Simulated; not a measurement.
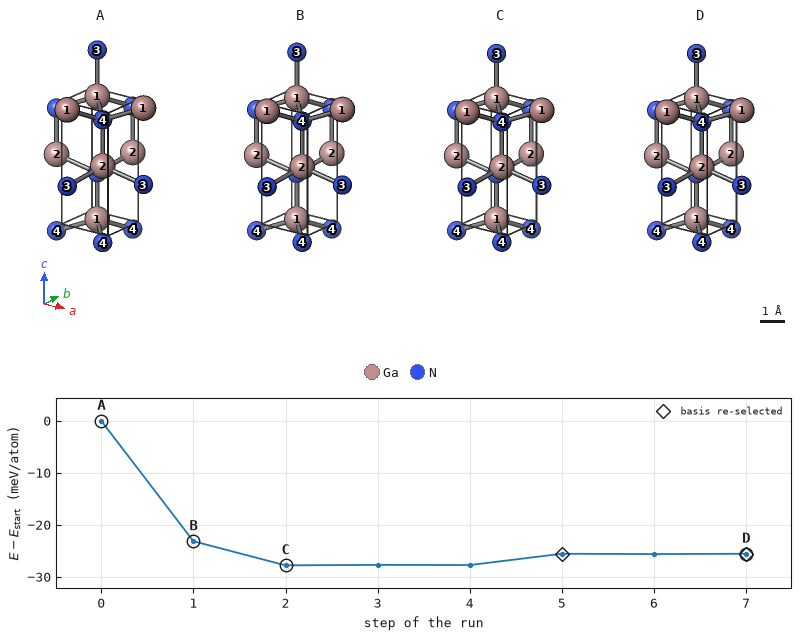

Frames of a relaxation of solid GaN (built on the wurtzite type), marked on the history of the run. A ball-and-stick model of the cell of the calculation, seen slightly off an axis.

All numbers below come from DFT, LDA, plane waves, PAW.

The input:
```yaml
crystal:
  lattice:
    - [3.218318014, 0.0, 0.0]
    - [-1.609159007, 2.7871451576, 0.0]
    - [0.0, 0.0, 5.2432518876]
  atoms:
    - { symbol: Ga, position: [0.3333333333, 0.6666666667, -0.000852459] }
    - { symbol: Ga, position: [0.6666666667, 0.3333333333, 0.499147541] }
    - { symbol: "N", position: [0.3333333333, 0.6666666667, 0.375852459] }
    - { symbol: "N", position: [0.6666666667, 0.3333333333, 0.875852459] }
kpoints:
  mp_grid: { grid: [12, 12, 4] }
hamiltonian:
  xc: lda
scf:
  occupations: { method: fermi_dirac, width: 0.02 }
relax:
  f_tol: 0.005
  cell: {}
```

Run as
```bash
dft run input.yaml --threads 4 --pin off --max-ram 7372MiB --backend cpu --events-out ev --progress --plain --runs-dir out
```

**What happens along the run?**

Over 5 accepted moves (7 points after the start) the energy falls by 25.5 meV per atom. Largest force component: 0.00053 eV/Å at the start, under 0.0001 eV/Å at the end. The pressure goes from −10.96 to −0.01 GPa. The SCF was repeated twice at an unchanged geometry on a basis and grid sized afresh for the cell, which shifted the energy by 2.2 meV per atom at most. The atoms keep their places relative to the cell (all moves are under 0.005 Å). Cell: a = b 3.218 → 3.152 Å (−2.1 %), c 5.243 → 5.138 Å (−2.0 %). Volume −6.0 %. Some distances before and after: Ga1–N3 1.975 → 1.934 Å, Ga1–N4 1.967 → 1.927 Å. The space group stays P6_3mc (No. 186). Energy changes below include the shifts from bases selected anew. From step 0 to 1: volume −3.7 %, energy −23.1 meV per atom. From step 1 to 2: volume −2.5 %, energy −4.6 meV per atom. From step 2 to 7: volume +0.1 %, energy +2.2 meV per atom.

```csv
step,"E − E(0), meV/atom","largest force component, eV/Å","pressure, GPa","volume, Å³/atom",note
0,0.00,0.0005,-10.96,11.758,
1,-23.13,0.0047,-4.41,11.318,
2,-27.77,0.0059,0.49,11.040,
3,-27.68,0.0351,0.00,11.066,
4,-27.71,0.0044,0.04,11.064,
5,-25.54,0.0045,-0.23,11.064,"same geometry, new basis"
6,-25.60,0.0000,0.00,11.051,
7,-25.54,0.0000,-0.01,11.051,"same geometry, new basis"
```

Cost: the LDA relaxation behind this (4 atoms in its input) took 9.6 s of wall time on 4 threads of Arm Neoverse V1, with a peak memory of 0.39 GiB. The host was shared with other jobs. The program was a development build.
